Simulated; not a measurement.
# RbCl (001) on Nb(100): work function and capacitance, part 2 of 5

Aim: how a film of RbCl (001) changes the work function of Nb(100), and how thick it looks to a field.

Plane-wave DFT, PBE, built-in PAW.

So far, work function, upper face (eV): step 2 (the bare metal) 3.61.

## (3) Film on the metal, relaxed, 12 atoms, units 1

System of this step: 1 unit of RbCl (001) on Nb(100). The cell holds 12 atoms: 10 Nb, 1 Rb and 1 Cl. Cell: a = 4.653 Å, b = 4.653 Å, c = 28.648 Å, α = 90.0°, β = 90.0°, γ = 90.0°. Regions: metal, 10 atoms (10 Nb); film, 2 atoms (1 Rb and 1 Cl). Vacuum lies along c.

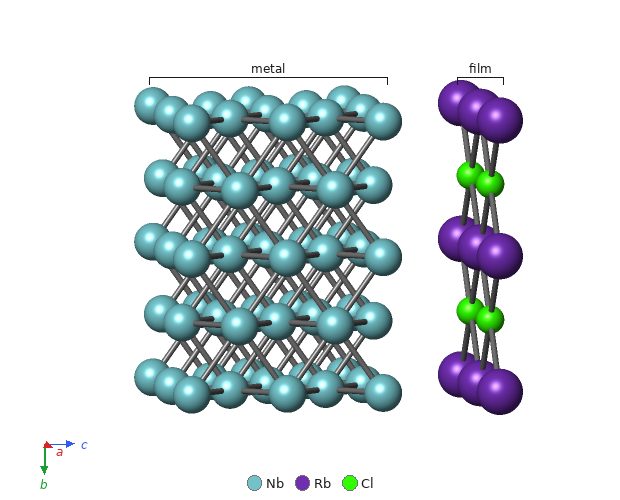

The cell of this step (niobium teal, rubidium purple, chlorine green). 2×2×1 cells are drawn. Some periodic images of atoms are drawn too.

The structure is relaxed first, because levels and dipoles at a surface follow the positions of the outer atoms.

input.yaml

```yaml
crystal:
  lattice:
    - [4.65276262, 0.0, 0.0]
    - [0.0, 4.65276262, 0.0]
    - [0.0, 0.0, 28.6480437604]
  atoms:
    - { symbol: Nb, position: [0.0, 0.0, 0.3141575765] }
    - { symbol: Nb, position: [0.5, 0.5, 0.3141575765] }
    - { symbol: Nb, position: [0.0, 0.5, 0.3718931397] }
    - { symbol: Nb, position: [0.5, 0.0, 0.3718931397] }
    - { symbol: Nb, position: [0.0, 0.0, 0.4296287029] }
    - { symbol: Nb, position: [0.5, 0.5, 0.4296287029] }
    - { symbol: Nb, position: [0.0, 0.5, 0.487364266] }
    - { symbol: Nb, position: [0.5, 0.0, 0.487364266] }
    - { symbol: Nb, position: [0.0, 0.0, 0.5450998292] }
    - { symbol: Nb, position: [0.5, 0.5, 0.5450998292] }
    - { symbol: Rb, position: [0.0, 0.0, 0.6858424235] }
    - { symbol: Cl, position: [0.5, 0.5, 0.6858424235] }
kpoints:
  mp_grid: { grid: [8, 8, 1] }
hamiltonian:
  xc: pbe
scf:
  occupations: { method: fermi_dirac, width: 0.1 }
  convergence: { dr2_threshold: 1.0e-09 }
efield:
  axis: 3
  dipole_correction: true
  ramp_position: 0.97
  ramp_width: 0.06
relax:
  f_tol: 0.01
  max_steps: 90
  constraints: [{ sites: [0, 1, 2, 3] }]
output:
  write_potential: true
  write_density: true
  volumetric_format: npy
```

The run is started by

```
> dft run input.yaml --threads 4 --pin off --max-ram 12288MiB --backend cpu --events-out ev --progress --plain --runs-dir out
```

Numbers of over 12 decimals in the logs are rounded to 6 here.

What it wrote:

```text
[...]
Crystal: 12 atoms, lattice volume = 620.179 Å³
Basis set: ecut = 420 eV, 12071 PW (Γ), exchange–correlation on 64×64×384 points (8 copies of the dense FFT grid, shifted against one another)
Bands: 88, of which v1, the nominal top of the filled ones, is band 73 counted from 1 (72 counted from 0)
Symmetry: 8 space group operations
[...]
k-points: 15 of 64
[...]
SCF iter   1: F=—  HF=-49866.952876 eV  |F-HF|=—  |Δ(HF+E_count)|=         —  Δρ=8.54e-3  dr2=6.74e0  ethr=1.77e-3  p=0.050 e·Å  D=1.45e-2 V/Å  ΔV_dip=-0.42 eV  dr2_dipole=1.09e-1  V_vac-E_F(+/−)=3.56/3.98 eV  ⟨swp⟩=9.1  Hψ=5854  notcnv=0
[...]
SCF iter  12: F=-49866.716244 eV  HF=-49866.716244 eV  |F-HF|=2.33e-10  |Δ(HF+E_count)|=   3.43e-9  Δρ=9.49e-8  dr2=2.05e-10  ethr=1.00e-12  p=0.058 e·Å  D=1.70e-2 V/Å  ΔV_dip=-0.49 eV  dr2_dipole=1.12e-11  V_vac-E_F(+/−)=3.26/3.74 eV  ⟨swp⟩=9.0  Hψ=8282  notcnv=0
SCF 1 converged in 12 iterations: F = -49866.716244 eV  dr2 = 2.05e-10
[...]
relax step   1: F+E_penalty+E_count = -49866.71624432 eV  Δ(F+E_penalty+E_count) = +0.000e0 eV  max|allowed force component| = 1.329e0 eV/Å  Δτ_max = 0.0000 Å  (12 SCF iters, accepted)
[...]
SCF iter   1: F=—  HF=-49867.215213 eV  |F-HF|=—  |Δ(HF+E_count)|=         —  Δρ=1.36e-2  dr2=1.05e1  ethr=3.10e-3  p=0.058 e·Å  D=1.70e-2 V/Å  ΔV_dip=-0.49 eV  dr2_dipole=1.85e0  V_vac-E_F(+/−)=3.33/3.82 eV  ⟨swp⟩=5.7  Hψ=3111  notcnv=0
[...]
SCF iter  11: F=-49866.853522 eV  HF=-49866.853522 eV  |F-HF|=8.37e-10  |Δ(HF+E_count)|=   5.50e-9  Δρ=1.92e-7  dr2=2.98e-10  ethr=1.00e-12  p=0.081 e·Å  D=2.36e-2 V/Å  ΔV_dip=-0.68 eV  dr2_dipole=6.19e-12  V_vac-E_F(+/−)=3.07/3.75 eV  ⟨swp⟩=9.4  Hψ=8486  notcnv=0
SCF 2 converged in 11 iterations: F = -49866.853522 eV  dr2 = 2.98e-10
relax step   2: F+E_penalty+E_count = -49866.85352216 eV  Δ(F+E_penalty+E_count) = -1.373e-1 eV  max|allowed force component| = 1.018e0 eV/Å  Δτ_max = 0.1954 Å  (11 SCF iters, accepted)
SCF iter   1: F=—  HF=-49867.205193 eV  |F-HF|=—  |Δ(HF+E_count)|=         —  Δρ=1.07e-2  dr2=7.51e0  ethr=3.10e-3  p=0.081 e·Å  D=2.36e-2 V/Å  ΔV_dip=-0.68 eV  dr2_dipole=1.45e0  V_vac-E_F(+/−)=3.06/3.74 eV  ⟨swp⟩=4.1  Hψ=2788  notcnv=0
[...]
SCF iter  11: F=-49866.967784 eV  HF=-49866.967784 eV  |F-HF|=3.20e-10  |Δ(HF+E_count)|=   4.78e-9  Δρ=1.48e-7  dr2=1.67e-10  ethr=1.00e-12  p=0.093 e·Å  D=2.72e-2 V/Å  ΔV_dip=-0.78 eV  dr2_dipole=1.51e-11  V_vac-E_F(+/−)=2.97/3.75 eV  ⟨swp⟩=9.2  Hψ=8479  notcnv=0
SCF 3 converged in 11 iterations: F = -49866.967784 eV  dr2 = 1.67e-10
relax step   3: F+E_penalty+E_count = -49866.96778434 eV  Δ(F+E_penalty+E_count) = -1.143e-1 eV  max|allowed force component| = 1.493e-1 eV/Å  Δτ_max = 0.1858 Å  (11 SCF iters, accepted)
[... from here on, the SCF cycles and remarks between the steps are left out ...]
relax step   4: F+E_penalty+E_count = -49866.99778252 eV  Δ(F+E_penalty+E_count) = -3.000e-2 eV  max|allowed force component| = 2.084e-1 eV/Å  Δτ_max = 0.1901 Å  (10 SCF iters, accepted)
relax step   5: F+E_penalty+E_count = -49867.02767908 eV  Δ(F+E_penalty+E_count) = -2.990e-2 eV  max|allowed force component| = 1.410e-1 eV/Å  Δτ_max = 0.1962 Å  (9 SCF iters, accepted)
relax step   6: F+E_penalty+E_count = -49867.05977040 eV  Δ(F+E_penalty+E_count) = -3.209e-2 eV  max|allowed force component| = 1.606e-1 eV/Å  Δτ_max = 0.1902 Å  (9 SCF iters, accepted)
relax step   7: F+E_penalty+E_count = -49867.09572735 eV  Δ(F+E_penalty+E_count) = -3.596e-2 eV  max|allowed force component| = 1.805e-1 eV/Å  Δτ_max = 0.1991 Å  (10 SCF iters, accepted)
relax step   8: F+E_penalty+E_count = -49867.12395791 eV  Δ(F+E_penalty+E_count) = -2.823e-2 eV  max|allowed force component| = 5.241e-2 eV/Å  Δτ_max = 0.1949 Å  (12 SCF iters, accepted)
relax step   9: F+E_penalty+E_count = -49867.12481208 eV  Δ(F+E_penalty+E_count) = -8.542e-4 eV  max|allowed force component| = 6.416e-2 eV/Å  Δτ_max = 0.1067 Å  (11 SCF iters, accepted)
relax step  10: F+E_penalty+E_count = -49867.12659457 eV  Δ(F+E_penalty+E_count) = -1.782e-3 eV  max|allowed force component| = 2.775e-2 eV/Å  Δτ_max = 0.0555 Å  (10 SCF iters, accepted)
SCF iter   1: F=—  HF=-49867.125973 eV  |F-HF|=—  |Δ(HF+E_count)|=         —  Δρ=2.41e-4  dr2=1.38e-3  ethr=2.55e-6  p=0.262 e·Å  D=7.64e-2 V/Å  ΔV_dip=-2.19 eV  dr2_dipole=2.11e-6  V_vac-E_F(+/−)=1.56/3.74 eV  ⟨swp⟩=2.0  Hψ=2188  notcnv=0
[...]
SCF iter   9: F=-49867.126701 eV  HF=-49867.126701 eV  |F-HF|=3.35e-10  |Δ(HF+E_count)|=  3.64e-10  Δρ=8.45e-8  dr2=7.17e-11  ethr=1.00e-12  p=0.261 e·Å  D=7.61e-2 V/Å  ΔV_dip=-2.18 eV  dr2_dipole=5.09e-13  V_vac-E_F(+/−)=1.57/3.75 eV  ⟨swp⟩=10.1  Hψ=8552  notcnv=0
SCF 11 converged in 9 iterations: F = -49867.126701 eV  dr2 = 7.17e-11
relax step  11: F+E_penalty+E_count = -49867.12670119 eV  Δ(F+E_penalty+E_count) = -1.066e-4 eV  max|allowed force component| = 5.665e-3 eV/Å  Δτ_max = 0.0064 Å  (9 SCF iters, accepted)
NSCF: frozen V_eff on 15 k-points
the search or the solves at the SCF's close seem to have found levels that the self-consistency loop had missed (the run counts 3). By its estimate they hold 1.78e-11 electrons. The energies and the density leave them out; if the run goes on with those levels, later outputs use occupations computed again with them
[...]
SCF converged after 9 iterations
Free energy (F): -49867.126701 eV
[...]
Internal energy: -49866.683142 eV  (E = F + TS)
E sigma→0 (E₀):  -49866.904922 eV
Entropy (-TS):   -0.443559 eV (-36.963 meV/atom)
Fermi energy:    4.360871 eV
Dipole field:    D = 0.076081 V/Å  (p = 0.260756 e·Å, saw-weighted, corrected)
Work function:   Φ+ = 1.5662 eV   Φ− = 3.7459 eV
[...]
--- Forces (eV/Å), atoms counted from 1 ---
  atom   1  Nb    -0.00000000     0.00000000     1.24560240
  atom   2  Nb    -0.00000000     0.00000000     1.16086531
  atom   3  Nb     0.00000000     0.00000000    -1.20234879
  atom   4  Nb    -0.00000000     0.00000000    -1.20234879
  atom   5  Nb     0.00000000     0.00000000    -0.00073001
  atom   6  Nb    -0.00000000     0.00000000    -0.00367156
  atom   7  Nb    -0.00000000     0.00000000     0.00189008
  atom   8  Nb     0.00000000     0.00000000     0.00189008
  atom   9  Nb     0.00000000     0.00000000     0.00268077
  atom  10  Nb    -0.00000000     0.00000000    -0.00566512
  atom  11  Rb    -0.00000000     0.00000000     0.00118140
  atom  12  Cl    -0.00000000     0.00000000     0.00064638
  max |Σ_I F_I| component: 7.85e-6 eV/Å
--- Band table (eV; the first three rows and the last of 15) ---
  k-point 0: bands = [... 69 lower, 4.4925, 4.4925, 4.5769, 4.5769, 4.6358, 4.7557, 4.7557, 5.1306, ... 11 higher]
  k-point 1: bands = [... 69 lower, 4.2959, 4.3606, 4.4454, 4.4473, 4.5957, 4.6939, 4.8171, 4.9267, ... 11 higher]
  k-point 2: bands = [... 69 lower, 3.8688, 3.9929, 4.0589, 4.3181, 4.6017, 4.6253, 4.7234, 4.8037, ... 11 higher]
  k-point 14: bands = [... 69 lower, 3.9661, 3.9661, 4.0098, 4.0844, 4.4345, 4.8469, 4.8469, 5.1652, ... 11 higher]
--- Relaxed structure (11 steps of the walk, 11 accepted, 0 SCFs on fresh bases) ---
  F+E_penalty+E_count = -49867.12670119 eV   max|allowed force component| = 5.665e-3 eV/Å
  atoms:
    - { symbol: Nb, position: [0.0, 0.0, 0.314158] }
    - { symbol: Nb, position: [0.500000, 0.500000, 0.314158] }
    - { symbol: Nb, position: [0.0, 0.500000, 0.3718931397] }
    - { symbol: Nb, position: [0.500000, 0.0, 0.3718931397] }
    - { symbol: Nb, position: [0, 0.0, 0.429537] }
    - { symbol: Nb, position: [0.500000, 0.500000, 0.429321] }
    - { symbol: Nb, position: [0, 0.500000, 0.489309] }
    - { symbol: Nb, position: [0.500000, 0.0, 0.489309] }
    - { symbol: Nb, position: [0, 0.0, 0.535505] }
    - { symbol: Nb, position: [0.500000, 0.500000, 0.545292] }
    - { symbol: Rb, position: [0, 0.0, 0.655561] }
    - { symbol: Cl, position: [0.500000, 0.500000, 0.641590] }
```

The job ended after 4.3 min (4 threads of Arm Neoverse V1, shared host; peak memory 1.7 GiB).

Relaxation path:

| step | energy less that of the first step (eV) | largest force component (eV/Å) |
| --- | --- | --- |
| 1 | 0.0000 | 1.3288 |
| 2 | -0.1373 | 1.0184 |
| 3 | -0.2515 | 0.1493 |
| 4 | -0.2815 | 0.2084 |
| 5 | -0.3114 | 0.1410 |
| 6 | -0.3435 | 0.1606 |
| 7 | -0.3795 | 0.1805 |
| 8 | -0.4077 | 0.0524 |
| 9 | -0.4086 | 0.0642 |
| 10 | -0.4104 | 0.0277 |
| 11 | -0.4105 | 0.0057 |

The run keeps the 8 symmetry operations that it works with, so distortions that break them were not tested.

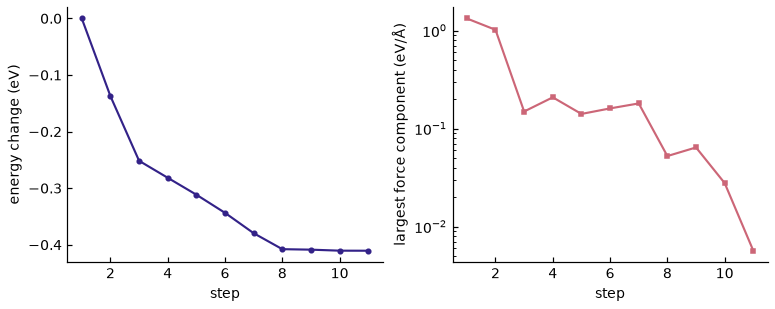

Energy and largest force along the relaxation.

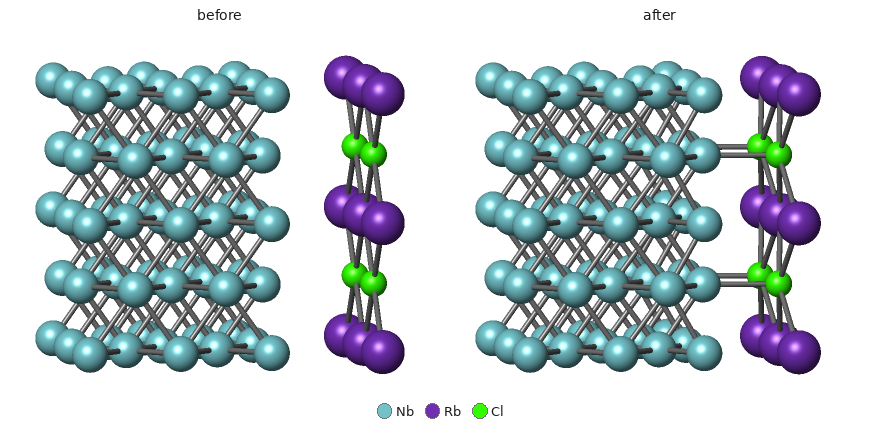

Before and after, at one scale.

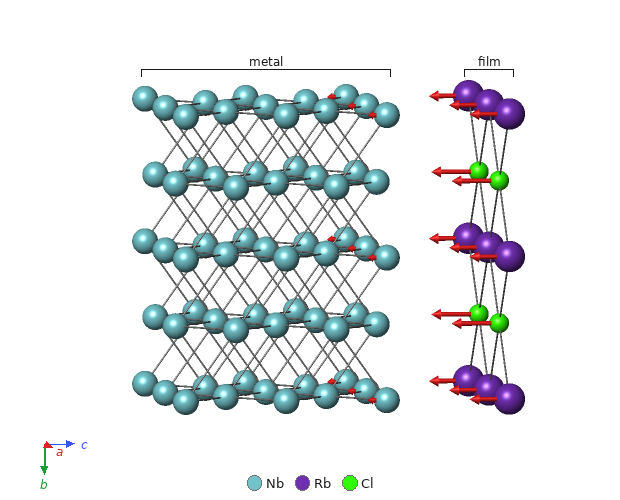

Displacements in the relaxation, scaled; the longest in the cell stands for 1.27 Å. 2×2×1 cells are drawn. Some periodic images of atoms are drawn too.

The atoms that moved most (Å):

```csv
atom,dx,dy,dz,length
Cl12,0.000,0.000,-1.268,1.268
Rb11,0.000,0.000,-0.868,0.868
Nb9,0.000,0.000,-0.275,0.275
Nb7,0.000,0.000,0.056,0.056
Nb8,0.000,0.000,0.056,0.056
Nb6,0.000,0.000,-0.009,0.009
Nb10,0.000,0.000,0.006,0.006
```

Final coordinates:

```cif
data_structure
_symmetry_space_group_name_H-M 'P 1'
_symmetry_Int_Tables_number 1
_cell_length_a 4.6528
_cell_length_b 4.6528
_cell_length_c 28.6480
_cell_angle_alpha 90.000
_cell_angle_beta 90.000
_cell_angle_gamma 90.000
_cell_volume 620.18
loop_
_atom_site_label
_atom_site_type_symbol
_atom_site_fract_x
_atom_site_fract_y
_atom_site_fract_z
_atom_site_occupancy
Nb1 Nb 0.00000 0.00000 0.31416 1
Nb2 Nb 0.50000 0.50000 0.31416 1
Nb3 Nb 0.00000 0.50000 0.37189 1
Nb4 Nb 0.50000 0.00000 0.37189 1
Nb5 Nb 0.00000 0.00000 0.42954 1
Nb6 Nb 0.50000 0.50000 0.42932 1
Nb7 Nb 0.00000 0.50000 0.48931 1
Nb8 Nb 0.50000 0.00000 0.48931 1
Nb9 Nb 0.00000 0.00000 0.53551 1
Nb10 Nb 0.50000 0.50000 0.54529 1
Rb11 Rb 0.00000 0.00000 0.65556 1
Cl12 Cl 0.50000 0.50000 0.64159 1
```

Numbers from this step:

* energy at zero smearing: -49866.9049 eV
* work function, upper face: 1.566 eV
* work function, lower face: 3.746 eV
* dipole along the normal: 0.2608 e·Å
* step between the vacuum levels: -2.180 eV

Running mean over 1.654 and then 3.29 Å of the planar mean; the ramp of the sawtooth is left out. Table of electron's electrostatic potential energy less the Fermi level by z:

```
z (Å)  electron's electrostatic potential energy less the Fermi level (eV)
    4                                                                 3.74
    6                                                                 3.25
    8                                                                -3.56
   10                                                                -10.7
   12                                                                -10.9
   14                                                                -11.5
   16                                                                -6.85
   18                                                                -3.99
   20                                                                -2.19
   22                                                                 1.38
   24                                                                 1.55
```

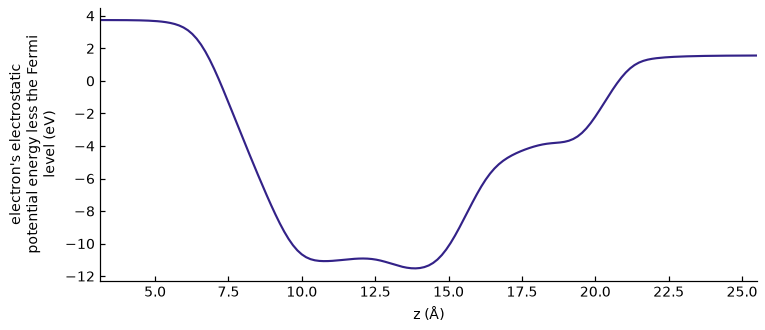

Electron's electrostatic potential energy less the Fermi level against z.

The relaxation took 11 steps and lowered the energy by 0.41 eV; the largest force on the free atoms ends at 0.0057 eV/Å.

The work function is now 1.57 eV, -2.04 eV from the bare metal.

## (4) Single point, 12 atoms, units 1, field 0.1 V/Å

A sawtooth potential applies the field, turning back in the middle of the vacuum. With the dipole correction the typed value is the field outside the slab. The induced dipole is small, so the SCF threshold is tight.

input.yaml

```yaml
crystal:
  lattice:
    - [4.65276262, 0.0, 0.0]
    - [0.0, 4.65276262, 0.0]
    - [0.0, 0.0, 28.6480437604]
  atoms:
    - { symbol: Nb, position: [0.0, 0.0, 0.3141575765] }
    - { symbol: Nb, position: [0.5, 0.5, 0.3141575765] }
    - { symbol: Nb, position: [0.0, 0.5, 0.3718931397] }
    - { symbol: Nb, position: [0.5, 0.0, 0.3718931397] }
    - { symbol: Nb, position: [0.0, 0.0, 0.4295374462] }
    - { symbol: Nb, position: [0.5, 0.5, 0.4293208685] }
    - { symbol: Nb, position: [0.0, 0.5, 0.4893088962] }
    - { symbol: Nb, position: [0.5, 0.0, 0.4893088962] }
    - { symbol: Nb, position: [0.0, 0.0, 0.5355054184] }
    - { symbol: Nb, position: [0.5, 0.5, 0.5452918383] }
    - { symbol: Rb, position: [0.0, 0.0, 0.6555605046] }
    - { symbol: Cl, position: [0.5, 0.5, 0.6415901291] }
kpoints:
  mp_grid: { grid: [8, 8, 1] }
hamiltonian:
  xc: pbe
scf:
  occupations: { method: fermi_dirac, width: 0.1 }
  convergence: { dr2_threshold: 1.0e-10 }
efield:
  axis: 3
  dipole_correction: true
  ramp_position: 0.97
  ramp_width: 0.06
  amplitude: 0.1
output:
  write_potential: true
  write_density: true
  volumetric_format: npy
```

What it wrote:

```text
[...]
Crystal: 12 atoms, lattice volume = 620.179 Å³
Basis set: ecut = 420 eV, 12071 PW (Γ)
Bands: 88, of which v1, the nominal top of the filled ones, is band 73 counted from 1 (72 counted from 0)
Symmetry: 8 space group operations
[...]
k-points: 15 of 64
[...]
SCF iter   1: F=—  HF=-49879.866263 eV  |F-HF|=—  |Δ(HF+E_count)|=         —  Δρ=5.47e-2  dr2=1.36e2  ethr=3.10e-3  p=0.155 e·Å  D=4.52e-2 V/Å  ΔV_dip=-1.30 eV  dr2_dipole=1.82e0  V_vac-E_F(+/−)=7.25/5.92 eV  ⟨swp⟩=9.9  Hψ=6528  notcnv=0
[...]
SCF iter  21: F=-49867.162133 eV  HF=-49867.162133 eV  |F-HF|=2.04e-10  |Δ(HF+E_count)|=  7.28e-12  Δρ=3.76e-8  dr2=3.29e-11  ethr=1.00e-12  p=0.444 e·Å  D=1.30e-1 V/Å  ΔV_dip=-3.72 eV  dr2_dipole=3.95e-13  V_vac-E_F(+/−)=2.08/3.17 eV  ⟨swp⟩=14.6  Hψ=6050  notcnv=0
SCF 1 converged in 21 iterations: F = -49867.162133 eV  dr2 = 3.29e-11
[...]
SCF converged after 21 iterations
Free energy (F): -49867.162133 eV
[...]
Internal energy: -49866.720092 eV  (E = F + TS)
E sigma→0 (E₀):  -49866.941112 eV
Entropy (-TS):   -0.442041 eV (-36.837 meV/atom)
Fermi energy:    4.360709 eV
Dipole field:    D = 0.129678 V/Å  (p = 0.444447 e·Å, saw-weighted, corrected)
Work function:   not extracted (applied field tilts the vacuum); planar V_es + V_field profile in the machine report
[...]
--- Band table (eV; the first three rows and the last of 15) ---
  k-point 0: bands = [... 69 lower, 4.4921, 4.4921, 4.5766, 4.5766, 4.6353, 4.7554, 4.7554, 5.1304, ... 11 higher]
  k-point 1: bands = [... 69 lower, 4.2885, 4.3623, 4.4469, 4.4692, 4.5886, 4.6942, 4.8169, 4.9264, ... 11 higher]
  k-point 2: bands = [... 69 lower, 3.8684, 3.9909, 4.0585, 4.3141, 4.6047, 4.6259, 4.7229, 4.8187, ... 11 higher]
  k-point 14: bands = [... 69 lower, 3.9645, 3.9645, 4.0097, 4.0827, 4.4332, 4.8450, 4.8450, 5.1652, ... 11 higher]
```

Wall time 76 s (4 threads); peak memory 1.8 GiB.

Numbers from this step:

* energy at zero smearing: -49866.9411 eV
* dipole along the normal: 0.4444 e·Å

The dipole is 0.444 e·Å.

## (5) Atoms held, 12 atoms, units 1, field -0.1 V/Å

Changes to input.yaml since step 4:

```diff
@@ -30,3 +30,3 @@
   ramp_width: 0.06
-  amplitude: 0.1
+  amplitude: -0.1
 output:
```

What it wrote:

```text
[...]
Crystal: 12 atoms, lattice volume = 620.179 Å³
Basis set: ecut = 420 eV, 12071 PW (Γ)
Bands: 88, of which v1, the nominal top of the filled ones, is band 73 counted from 1 (72 counted from 0)
Symmetry: 8 space group operations
[...]
k-points: 15 of 64
[...]
SCF iter   1: F=—  HF=-49879.919803 eV  |F-HF|=—  |Δ(HF+E_count)|=         —  Δρ=5.47e-2  dr2=1.36e2  ethr=3.10e-3  p=-0.155 e·Å  D=-4.52e-2 V/Å  ΔV_dip=1.30 eV  dr2_dipole=1.61e0  V_vac-E_F(+/−)=5.82/7.17 eV  ⟨swp⟩=9.9  Hψ=6513  notcnv=0  defer=1
[...]
SCF iter  25: F=-49867.110555 eV  HF=-49867.110555 eV  |F-HF|=2.55e-10  |Δ(HF+E_count)|=  5.24e-10  Δρ=5.73e-8  dr2=4.44e-11  ethr=1.00e-12  p=0.064 e·Å  D=1.86e-2 V/Å  ΔV_dip=-0.53 eV  dr2_dipole=2.96e-12  V_vac-E_F(+/−)=1.10/4.28 eV  ⟨swp⟩=14.3  Hψ=6788  notcnv=0
SCF 1 converged in 25 iterations: F = -49867.110555 eV  dr2 = 4.44e-11
[...]
SCF converged after 25 iterations
Free energy (F): -49867.110555 eV
[...]
Internal energy: -49866.665586 eV  (E = F + TS)
E sigma→0 (E₀):  -49866.888070 eV
Entropy (-TS):   -0.444969 eV (-37.081 meV/atom)
Fermi energy:    4.331099 eV
Dipole field:    D = 0.018620 V/Å  (p = 0.063817 e·Å, saw-weighted, corrected)
Work function:   not extracted (applied field tilts the vacuum); planar V_es + V_field profile in the machine report
[...]
--- Band table (eV; the first three rows and the last of 15) ---
  k-point 0: bands = [... 69 lower, 4.4630, 4.4644, 4.5473, 4.5473, 4.6063, 4.7260, 4.7260, 5.1008, ... 11 higher]
  k-point 1: bands = [... 69 lower, 4.2710, 4.3289, 4.3948, 4.4179, 4.5735, 4.6637, 4.7871, 4.8970, ... 11 higher]
  k-point 2: bands = [... 69 lower, 3.8393, 3.9651, 4.0294, 4.2924, 4.5684, 4.5948, 4.6938, 4.7562, ... 11 higher]
  k-point 14: bands = [... 69 lower, 3.9382, 3.9382, 3.9800, 4.0565, 4.4063, 4.8195, 4.8195, 5.1352, ... 11 higher]
```

Run time: 88 s. Hardware: 4 threads; peak memory 1.8 GiB; 5.7 min of CPU time.

Numbers from this step:

* energy at zero smearing: -49866.8881 eV
* dipole along the normal: 0.06382 e·Å

The dipole is 0.0638 e·Å.

(Part 2 of 5 ends here.)

[Logs are printed without paths, hosts, clocks, repeated set-up lines and the standing remarks that a program may print on its own settings, such as how far it seeks lower states.]

[Hosts, paths, dates, database ids (printed as entryN), source tags and the programs' standing remarks are cut or masked in the printed files.]

[Maps of the electrostatic potential energy from the program leave out the sawtooth potential of an applied field or a dipole correction, so their vacuum need not be flat; planar profiles and work functions include it.]
